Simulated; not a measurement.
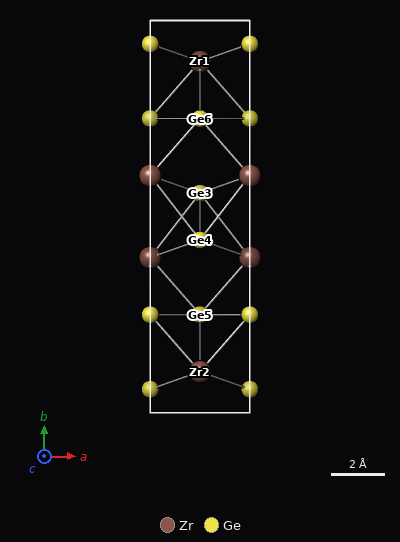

Fig. 1: The structure (ball-and-stick view of the cell 2 times as large as that of the calculation, set on its symmetry axes, along the c axis; atoms are numbered from 1 in the order of the input). Near neighbours in the crystal (not all of them lie inside the picture): Zr has 10 Ge at 2.76 to 3.10 Å; Ge has 2 Ge at 2.59 Å and 6 Zr at 2.76 to 3.10 Å; Ge has 4 Ge at 2.67 Å and 4 Zr at 2.88 Å.

**ZrGe2: single-point calculation**

- system: ZrGe2 (Cmcm, 6 atoms in the cell)
- method: DFT PBEsol, scalar-relativistic, plane waves, PAW, no spin polarisation

It belongs to a series of runs on one base structure; here: bands on a fine mesh, Fermi surface. Figures and captions count atoms from 1; the log counts them from 0 in places.

**The input**
```yaml
crystal:
  lattice:
    - [1.8962968195, -7.4589392015, 0.0]
    - [1.8962968195, 7.4589392015, 0.0]
    - [0.0, 0.0, 3.7717287931]
  atoms:
    - { symbol: Zr, position: [0.6045811485, 0.3954188515, 0.25] }
    - { symbol: Zr, position: [0.3954188515, 0.6045811485, 0.75] }
    - { symbol: Ge, position: [0.9403431335, 0.0596568665, 0.25] }
    - { symbol: Ge, position: [0.0596568665, 0.9403431335, 0.75] }
    - { symbol: Ge, position: [0.2498752322, 0.7501247678, 0.25] }
    - { symbol: Ge, position: [0.7501247678, 0.2498752322, 0.75] }
basis:
  ecutwfc: 420
  ecutrho_ratio: 4
kpoints:
  mp_grid: { grid: [8, 8, 8] }
hamiltonian:
  xc: pbesol
scf:
  occupations: { method: gaussian, width: 0.05 }
output:
  forces: true
  stress: true
  eigenvalues: true
  eigenstates:
    nscf_kmesh: { grid: [12, 12, 12] }
    de_dk: true
    e_range: [-2.5, 2.5]
  write_density: true
  write_potential: true
  elf: true
  volumetric_format: npy
```

Run on 8 threads of Arm Neoverse V2, 128 GiB of memory available, shared host.

Launch command:
```bash
dft run input.yaml --threads 8 --pin off --max-ram 15360MiB --backend cpu --events-out ev --progress --plain --runs-dir out
```

**The program's output**
```
basis.fft_grid_basis auto: the FFT boxes are laid along the combinations [[1, 1, 0], [0, 1, 0], [0, 0, 1]] of the cell's own vectors, 3.793, 7.696 and 3.772 Å long. The dense box has 27×54×27 points. Along the cell's own vectors, as sized, it would have 54×54×27, 2.00 times as many. Of the 8 symmetry operations that the crystal satisfies within crystal.symmetry.tolerance (time reversal apart; of a slab, those that keep its plane) the dense box along the cell's own vectors carries 8, and the one as laid loses 4 of those. basis.fft_grid_basis: typed keeps the cell's own vectors: state it where this run's energies or levels are differenced outside the engine with another run's, or held beside a run that keeps those vectors. Those combinations have planes normal to reciprocal vector 3, as the cell's own vectors have. Each planar average written beside output.write_density, output.write_potential has a row for each plane of the box: 27. The volumetric files lie along those combinations, not along the cell's own vectors: a cube or XSF file states them, and fields.json those of NumPy files.
Engine: dft, aarch64-unknown-linux-gnu
Pseudopotentials: kind: paw
Pseudopotential: Zr, paw, valence charge 12, recommended cutoff 420 eV (normal), Zr.paw
Pseudopotential: Ge, paw, valence charge 14, recommended cutoff 420 eV (normal), Ge.paw
Functional definition: PBEsol
  exchange = pbesol_x
  correlation = pbesol_c
Crystal: 6 atoms, lattice volume = 106.697 Å³
Basis set: ecut = 420 eV, 2067 PW (Γ), FFT grids on a1+a2, a2, a3, exchange–correlation on 54×108×54 points (8 copies of the dense FFT grid, shifted against one another)
Bands: 48, of which v1, the nominal top of the filled ones, is band 40 counted from 1 (39 counted from 0)
Symmetry: 8 space group operations
Space group: Cmcm (ITA 63), of the structure as read, at distance tolerance 4.7e-5 Å
k-points: 105 of 512
Non-local potential: Zr, projectors of the file, l = 0: 3, l = 1: 2, l = 2: 2, l = 3: 2
Non-local potential: Ge, projectors of the file, l = 0: 2, l = 1: 2, l = 2: 3, l = 3: 1
PAW form: soft (Blöchl's): semilocal exchange-correlation on the pseudo side does not see the compensation charge
PAW frozen core: Zr, regenerated for the run's functional, and the local potential with it (the file was generated under x = pbe(κ = 0.804, μ = 0.2195149727645171), c = pbe(β = 0.06672455060314922))
PAW frozen core: Ge, regenerated for the run's functional, and the local potential with it (the file was generated under x = pbe(κ = 0.804, μ = 0.2195149727645171), c = pbe(β = 0.06672455060314922))
PAW one-centre angular grid: Zr, 590 points (default); XC on 64 Gauss nodes
PAW one-centre angular grid: Ge, 590 points (default); XC on 64 Gauss nodes
Initial density: superposition of atomic densities (neutral atoms: chi_scale 0, normalization atom), corrected by the library's trained network
Initial wavefunctions: pseudopotential atomic-orbital guess
Functional: x = pbesol(κ = 0.804, μ = 0.12345679012345678), c = pbesol(β = 0.046)
SCF iter   1: F=—  HF=-25275.466735 eV  |F-HF|=—  |Δ(HF+E_count)|=         —  Δρ=3.27e-3  dr2=8.72e-3  ethr=1.77e-3  ⟨swp⟩=6.2  Hψ=19772  notcnv=0  defer=8
preconditioner: auto → Kerker (q_TF=auto, 2.600 Å⁻¹)  [metal: Δε(μ)=0.008 eV  Ē_g=20.924 eV  σ=0.050 eV  W_gap=0.09  n_scr=32 (ndim 8)  ℏωp=31.3 eV  f_vac=0.000  D(μ)=2.49/eV (n_scr^D=14)]
SCF iter   2: F=—  HF=-25275.465600 eV  |F-HF|=—  |Δ(HF+E_count)|=   1.14e-3  Δρ=1.73e-3  dr2=2.66e-3  ethr=1.09e-5  ⟨swp⟩=2.0  Hψ=8842  notcnv=0  defer=29
SCF iter   3: F=—  HF=-25275.465773 eV  |F-HF|=—  |Δ(HF+E_count)|=   1.73e-4  Δρ=8.24e-4  dr2=8.99e-4  ethr=3.33e-6  ⟨swp⟩=1.1  Hψ=4815  notcnv=0  defer=29
SCF iter   4: F=—  HF=-25275.465709 eV  |F-HF|=—  |Δ(HF+E_count)|=   6.36e-5  Δρ=1.60e-4  dr2=4.26e-5  ethr=1.12e-6  ⟨swp⟩=2.0  Hψ=5844  notcnv=0  defer=29
SCF iter   5: F=—  HF=-25275.465707 eV  |F-HF|=—  |Δ(HF+E_count)|=   2.15e-6  Δρ=2.65e-5  dr2=2.11e-6  ethr=5.33e-8  ⟨swp⟩=2.0  Hψ=6530  notcnv=0  defer=29
SCF iter   6: F=—  HF=-25275.465708 eV  |F-HF|=—  |Δ(HF+E_count)|=   2.54e-7  Δρ=8.97e-6  dr2=1.32e-7  ethr=2.64e-9  ⟨swp⟩=2.7  Hψ=9102  notcnv=0  defer=29
SCF iter   7: F=—  HF=-25275.465708 eV  |F-HF|=—  |Δ(HF+E_count)|=   1.40e-8  Δρ=4.61e-6  dr2=1.77e-8  ethr=1.65e-10  ⟨swp⟩=2.0  Hψ=8174  notcnv=0  defer=29
SCF iter   8: F=—  HF=-25275.465708 eV  |F-HF|=—  |Δ(HF+E_count)|=   2.41e-8  Δρ=1.65e-6  dr2=5.11e-9  ethr=2.21e-11  ⟨swp⟩=2.0  Hψ=8168  notcnv=0  defer=29
SCF iter   9: F=—  HF=-25275.465708 eV  |F-HF|=—  |Δ(HF+E_count)|=  8.22e-10  Δρ=5.09e-7  dr2=4.78e-10  ethr=6.39e-12  ⟨swp⟩=2.0  Hψ=8146  notcnv=0  defer=29
SCF iter  10: F=—  HF=-25275.465708 eV  |F-HF|=—  |Δ(HF+E_count)|=  4.00e-11  Δρ=8.41e-8  dr2=1.03e-11  ethr=1.00e-12  ⟨swp⟩=2.0  Hψ=5695  notcnv=0  defer=29
SCF iter  11: F=-25275.465708 eV  HF=-25275.465708 eV  |F-HF|=7.28e-12  |Δ(HF+E_count)|=    0.00e0  Δρ=2.86e-8  dr2=9.97e-13  ethr=1.00e-12  ⟨swp⟩=8.6  Hψ=20828  notcnv=0
SCF 1 converged in 11 iterations: F = -25275.465708 eV  dr2 = 9.97e-13
  greatest PAW one-centre occupation: 0.998 electrons in one spin orbital (limit 2), on the Ge atom at site 5 (counted from 0), in its partial waves of l = 2
```

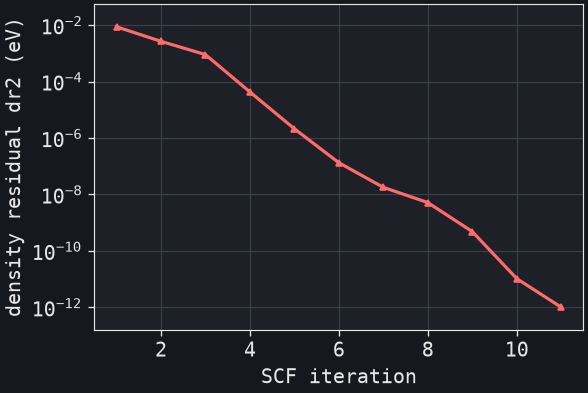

Fig. 2: Convergence of the self-consistent field: density residual dr2 against the SCF iteration. The residual falls at every step.

```
NSCF: frozen V_eff on 301 k-points
SCF converged after 11 iterations
Free energy (F): -25275.465708 eV
Harris-Foulkes:  -25275.465708 eV  (|F-HF|=7.28e-12)
Internal energy: -25275.462726 eV  (E = F + TS)
E sigma→0 (E₀):  -25275.464217 eV
Entropy (-TS):   -0.002981 eV (-0.497 meV/atom)
Fermi energy:    14.356155 eV
--- Per-component energies (eV) ---
  E_band       = -477.043911
  E_kinetic    = 1120.403654
  E_local      = -9536.889190  (includes V_loc(G=0)·N_el)
  E_nonlocal   = 1841.894012
  E_hartree    = 4079.204191
  E_xc         = -627.212734
  E_vxc        = -648.087844  (∫ρ·V_xc dr)
  E_paw        = -13714.831805  (= ΣΔE_a)
  E_vpaw       = -1412.774226  (= ΣTr[D̂ρ^β])
  E_aug_tail   = 0.001254  (compensation charges beyond the density's cutoff)
  E_ewald      = -8442.035296
  E_core_change = 4.003186  (= ΣΔE_core)
  E_smearing   = -0.002981  (= −TS)
  E_closure    = -0.000000  (closes the sum)
  Σ components = -25275.465708   (vs F -25275.465708, Δ=0.00e0)
--- Forces (eV/Å), atoms counted from 1 ---
  atom   1  Zr     0.00000000     0.01707436     0.00000000
  atom   2  Zr    -0.00000000    -0.01707436     0.00000000
  atom   3  Ge     0.00000000    -0.00573888     0.00000000
  atom   4  Ge    -0.00000000     0.00573888     0.00000000
  atom   5  Ge    -0.00000000    -0.00068272     0.00000000
  atom   6  Ge     0.00000000     0.00068272     0.00000000
  max |Σ_I F_I| component: 1.39e-17 eV/Å
--- Stress (GPa, compression-positive) ---
       -0.109683      -0.000000       0.000000
       -0.000000      -0.120916       0.000000
        0.000000       0.000000      -0.160951
  P = ⅓ Tr σ = -0.1305 GPa (-1.305 kbar)
--- Band table (eV; the first three rows and the last of 105) ---
  k-point 0: bands = ["-34.6555", "-34.6450", "-12.8641", "-12.7736", "-12.7579", "-12.7361", "-12.7335", "-12.7085", "-10.4982", "-10.4521", "-10.4401", "-10.3668", "-10.3617", "-10.3517", "-10.3498", "-10.3103", "-10.3067", "-10.2932", "-10.2611", "-10.2607", "-10.2570", "-10.2364", "-10.2353", "-10.1807", "-10.1609", "-10.1600", "-10.1199", "-10.0929", "1.6389", "3.3873", "5.7260", "9.9998", "11.4725", "11.4845", "11.5047", "11.5453", "12.1012", "12.2566", "12.2693", "14.0321", "15.5272", "15.7494", "15.8337", "16.2484", "16.4310", "16.4906", "16.9779", "17.0846"]
  k-point 1: bands = ["-34.6541", "-34.6444", "-12.8599", "-12.7749", "-12.7627", "-12.7606", "-12.7300", "-12.7282", "-10.4930", "-10.4394", "-10.4341", "-10.3688", "-10.3654", "-10.3437", "-10.3428", "-10.3152", "-10.3092", "-10.2862", "-10.2619", "-10.2600", "-10.2494", "-10.2329", "-10.2324", "-10.1862", "-10.1638", "-10.1628", "-10.1241", "-10.1076", "1.8179", "3.5232", "5.8782", "9.0464", "10.2990", "11.5645", "11.6316", "12.0994", "12.1490", "12.2046", "12.7854", "14.6376", "14.6519", "15.2412", "15.3570", "16.3061", "16.3838", "17.1139", "17.1490", "17.4732"]
  k-point 2: bands = ["-34.6505", "-34.6431", "-12.8555", "-12.8148", "-12.7779", "-12.7677", "-12.7672", "-12.7352", "-10.4775", "-10.4182", "-10.4030", "-10.3765", "-10.3697", "-10.3310", "-10.3300", "-10.3230", "-10.3089", "-10.2730", "-10.2613", "-10.2575", "-10.2321", "-10.2239", "-10.2233", "-10.2021", "-10.1719", "-10.1710", "-10.1491", "-10.1365", "2.3438", "3.9295", "6.1701", "7.5358", "8.9255", "11.4059", "11.9275", "12.0370", "12.1670", "12.4767", "13.5936", "13.7845", "14.5789", "15.0621", "15.6567", "15.7773", "16.4226", "17.1395", "17.4063", "17.9320"]
  k-point 104: bands = ["-34.6433", "-34.6433", "-12.8894", "-12.8894", "-12.7793", "-12.7793", "-12.7612", "-12.7612", "-10.4235", "-10.4235", "-10.3743", "-10.3743", "-10.3517", "-10.3517", "-10.2796", "-10.2796", "-10.2715", "-10.2715", "-10.2611", "-10.2611", "-10.2554", "-10.2554", "-10.1976", "-10.1976", "-10.1963", "-10.1963", "-10.1808", "-10.1808", "4.5959", "4.5959", "4.9915", "4.9915", "10.4129", "10.4129", "11.3746", "11.3746", "12.0786", "12.0786", "13.7082", "13.7082", "14.2734", "14.2734", "16.5479", "16.5479", "17.0774", "17.0774", "17.6025", "17.6025"]
--- Fermi surface from the table of eigenstates, both spin states counted (twice the sheets' area in a run without spin) ---
  How far the three rows differ hints at the mesh's error and does not bound it.
  reading                E - E_F (eV)   area (Å⁻²)  resistivity times mean free path along x, y, z (Ω·m²), under one mean free path over the surface
  by tetrahedra               -0.0030        6.111  4.1387e-15  6.9462e-15  4.6720e-15
  by the states' slopes  not read: the table lacks a row of a band that the level cuts (widen output.eigenstates.e_range, raise output.eigenstates.top_band)
  on every second point        0.0022        2.119  1.4876e-14  1.5217e-14  1.3341e-14
```

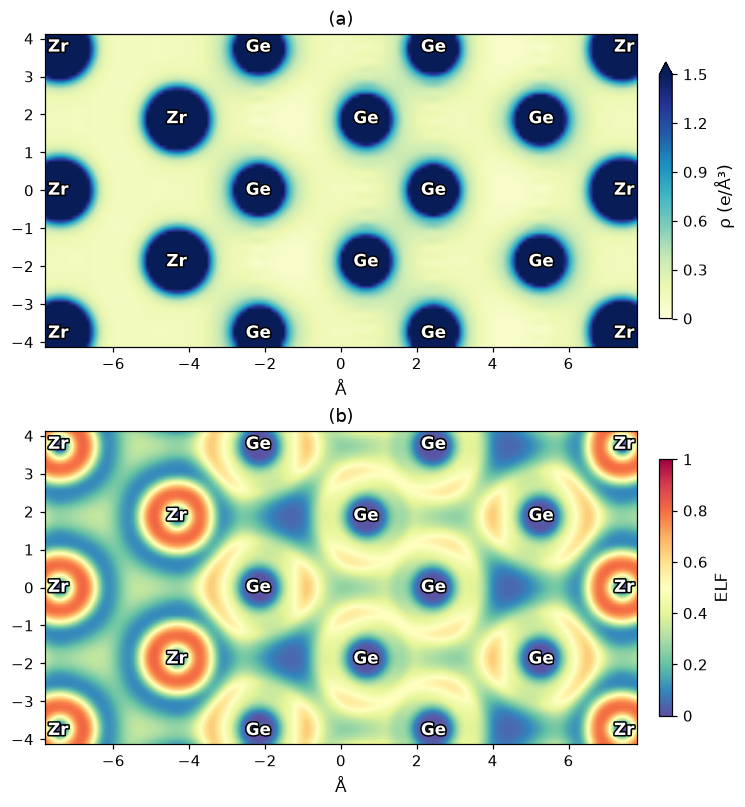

Fig. 3: (a) valence pseudo-density; (b) electron localisation function on the (100) plane of the conventional cell. Atoms in the plane: Zr and Ge. Ge–Ge (2.59 Å): the density is about 0.35 e/Å³ at the midpoint; the ELF is about 0.50 at the midpoint (no localised pair between them). Zr–Ge (2.88 Å): ρ at the midpoint is about 0.26 e/Å³; the ELF is about 0.35 at the midpoint (no localised pair between them). Away from the nuclei the density in this plane falls to 0.06 e/Å³ at its lowest. The strong features right at Zr lie inside the PAW spheres (semicore, d or f shells) and say nothing about bonding. Core electrons are frozen (PAW), so the fields are smoothed inside the atomic spheres.

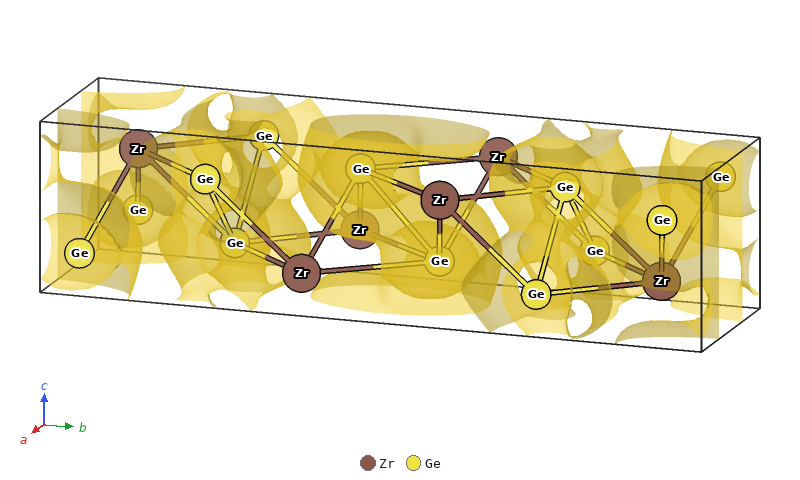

Fig. 4: Isosurface of the electron localisation function at 0.4 (yellow), seen slightly off an axis. Core shells and regions of very low density are left out. Sticks mark near contacts. The outline is the cell set on symmetry axes. The ELF exceeds this value in channels that run through the cell in one direction and sheets that run through the cell in two directions, counted in one cell of 12 atoms.  Values along the shortest contacts: Ge–Ge (2.59 Å): the ELF is about 0.50 at the midpoint (no shared electron pair). Zr–Ge (2.76 Å): the ELF is about 0.35 at the midpoint; no shared electron pair.

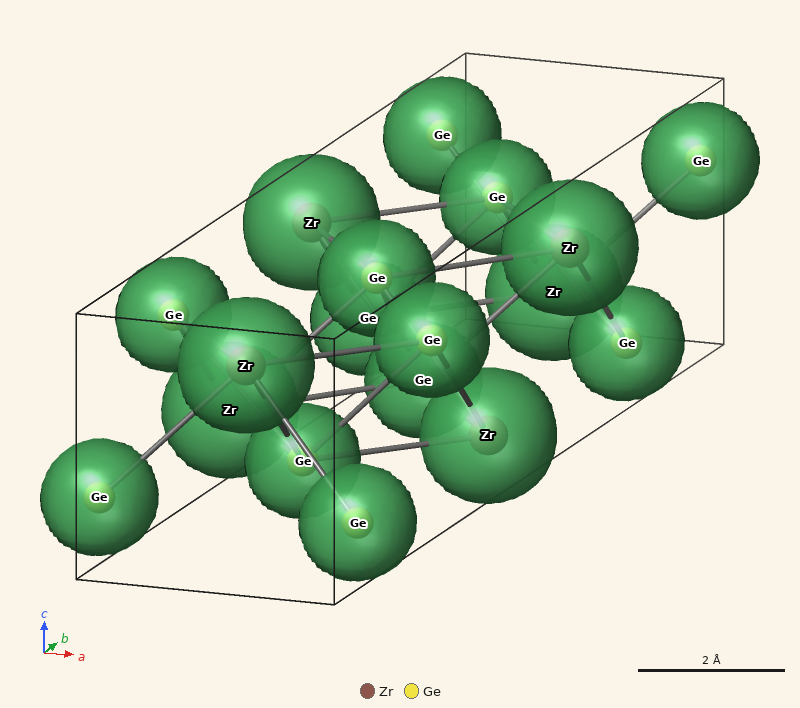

Fig. 5: Isosurface of the valence electron density at 0.8 e/Å³ (green), seen slightly off an axis. Sticks mark near contacts. The outline is the cell set on symmetry axes. At this value the density breaks into separate islands; it holds about 70 % of the electrons treated as valence (semicore included). It is pinched off along the Ge–Ge (2.59 Å), Zr–Ge (2.76 Å), Ge–Ge (2.67 Å) and Zr–Ge (2.88 Å) contacts. On the grid the lowest density along these lines, outside the cores, is 0.35 e/Å³ (Ge–Ge, 2.59 Å), 0.3 e/Å³ (Zr–Ge, 2.76 Å), 0.32 e/Å³ (Ge–Ge, 2.67 Å) and 0.26 e/Å³ (Zr–Ge, 2.88 Å).

**Summary**

```csv
quantity,value
outcome,converged
space group (tolerance 0.01 Å),Cmcm (63)
electrons treated,80
free energy,−25275.4657 eV
Fermi energy,14.356 eV
gap on the k-point mesh,none (metallic)
pressure,−0.13 GPa
largest force (length of the vector),0.017 eV/Å
wall time,16 s (CPU time 2 min)
peak memory,1.2 GiB
```
